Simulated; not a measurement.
ScF$_{3}$

```yaml
crystal:
  lattice:
    - [5.60299, 0.00000, 0.00000]
    - [-2.80149, 4.85233, 0.00000]
    - [0.00000, 0.00000, 9.87375]
  atoms:
    - { symbol: Sc, position: [0.00000, 0.00000, 0.50000] }
    - { symbol: Sc, position: [0.00000, 0.00000, 0.00000] }
    - { symbol: Sc, position: [0.66667, 0.33333, 0.25000] }
    - { symbol: Sc, position: [0.33333, 0.66667, 0.75000] }
    - { symbol: F, position: [0.82925, 0.65849, 0.38106] }
    - { symbol: F, position: [0.82925, 0.17075, 0.38106] }
    - { symbol: F, position: [0.34151, 0.17075, 0.38106] }
    - { symbol: F, position: [0.65849, 0.82925, 0.61894] }
    - { symbol: F, position: [0.17075, 0.82925, 0.61894] }
    - { symbol: F, position: [0.17075, 0.34151, 0.61894] }
    - { symbol: F, position: [0.82925, 0.65849, 0.11894] }
    - { symbol: F, position: [0.82925, 0.17075, 0.11894] }
    - { symbol: F, position: [0.34151, 0.17075, 0.11894] }
    - { symbol: F, position: [0.65849, 0.82925, 0.88106] }
    - { symbol: F, position: [0.17075, 0.82925, 0.88106] }
    - { symbol: F, position: [0.17075, 0.34151, 0.88106] }
```

Space group P6₃/mmc; a structure generated by program, which may or may not match a known phase.

Theory: DFT PBE, scalar-relativistic, plane waves, PAW.

Question: What will maps of the valence pseudo-density and electron localisation function show?

Answer: Sc–F (2.03 Å): the density is about 0.52 e/Å³ at the midpoint; the ELF peaks at about 0.80 in the valence shell of F, 0.6 Å from its nucleus, and drops to about 0.10 between the two atoms; no shared electron pair shows on this line.

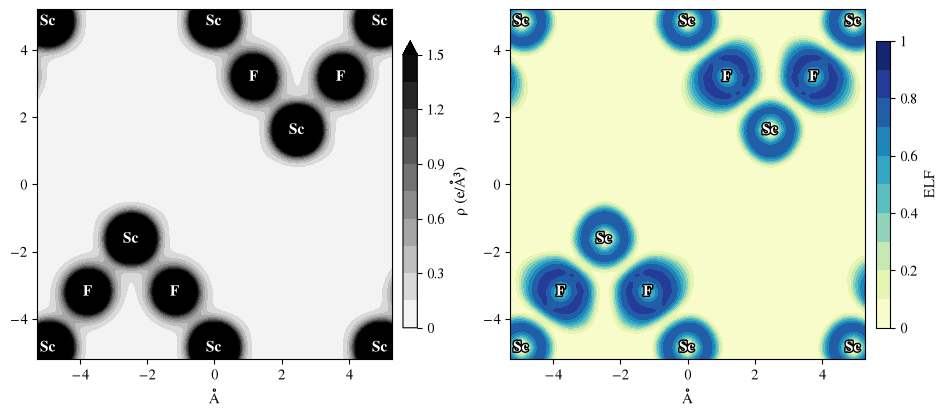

Computed valence pseudo-density and electron localisation function on the (110) plane of the conventional cell, in this order. 

In a PAW calculation such maps are meaningful between the atoms, not at the nuclei.

The PBE cell relaxation behind this (16 atoms in its input) took 19 s (wall time) on 4 threads of Arm Neoverse V1, with a peak memory of 0.96 GiB. Launch command: `dft run input.yaml --threads 4 --pin off --max-ram 8192MiB --backend cpu --events-out ev --progress --plain --runs-dir out`. The host was shared, so the time is rough. The program was a development build.
